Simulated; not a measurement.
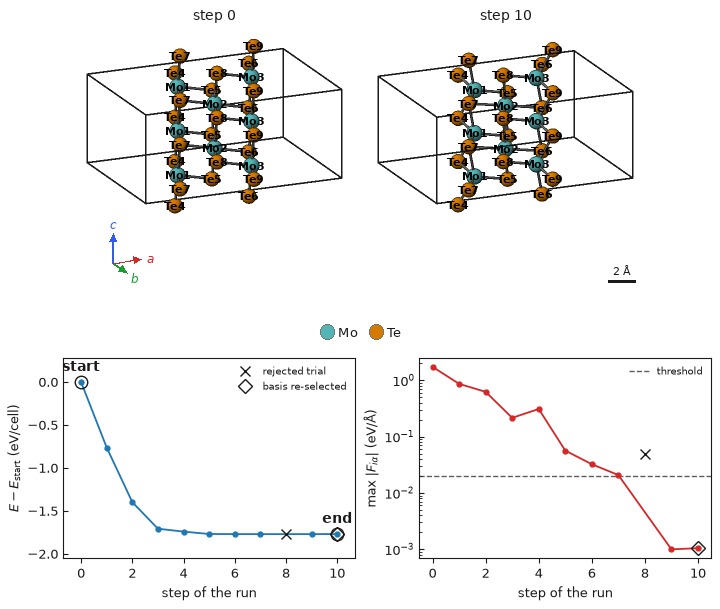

First and last geometry of a relaxation of a wire of composition Te2Mo, with the history of the run. Style: ball-and-stick. Shown: the 2 repeat of the cell, with the vacuum cut short, from a free direction.

Case: zigzag ribbon, 3 formula units a period.

Level of theory: DFT PBE, scalar-relativistic, plane waves, PAW. (plane-wave cutoff 420 eV; k-point mesh 1 × 1 × 25; occupations gaussian; smearing width 0.05 eV; no spin polarisation; cell relaxed at fixed a, b, alpha, beta, gamma; force threshold 0.02 eV/Å; at most 45 steps)

Q: What do the curves and the structures tell?

A: It converged. The largest moves, 0.61 Å, are those of Te4 and Te9. Largest moves by element: Te 0.61 Å, Mo 0.54 Å. Along the periodic axis the drawn cell goes c 7.007 → 6.836 Å (−2.4 %). Near-neighbour distances that change, for instance: Te4–Te5 3.504 → 4.220 Å, Mo1–Te5 2.750 → 2.584 Å, Mo2–Te6 2.750 → 2.810 Å, Mo1–Te4 2.750 → 2.693 Å. Among the angles between lasting bonds that change: Te4–Mo1–Te7 180.0° → 143.3°, Te4–Mo1–Te5 79.1° → 106.2°, Te4–Mo1–Te7 100.9° → 89.7°. After 8 accepted moves (10 points after the start) the energy has fallen by 1.769 eV per cell of the calculation. The largest force component goes from 1.7 to 0.001 eV/Å. The line search rejected the trial step at point 8 of the run, counted from 0. The SCF was repeated once at an unchanged geometry on a basis and grid sized afresh for the cell, which shifted the energy by 1.1 meV per cell of the calculation at most. The run took 2.7 min on 4 threads of Intel(R) Xeon(R) Platinum 8488C (Sapphire Rapids), with other jobs on the host, peak memory 2.1 GiB.

| step | E − E(0), meV/atom | largest force component, eV/Å | note |
| --- | --- | --- | --- |
| 0 | 0.00 | 1.7331 |  |
| 1 | -84.65 | 0.8659 |  |
| 2 | -155.27 | 0.6243 |  |
| 3 | -189.62 | 0.2157 |  |
| 4 | -193.38 | 0.3097 |  |
| 5 | -196.44 | 0.0565 |  |
| 6 | -196.57 | 0.0324 |  |
| 7 | -196.62 | 0.0208 |  |
| 8 | -196.61 | 0.0485 | rejected |
| 9 | -196.63 | 0.0010 |  |
| 10 | -196.51 | 0.0010 | same geometry, new basis |

Limits of the set-up: the k-point mesh is coarse for a cell with partly filled bands.
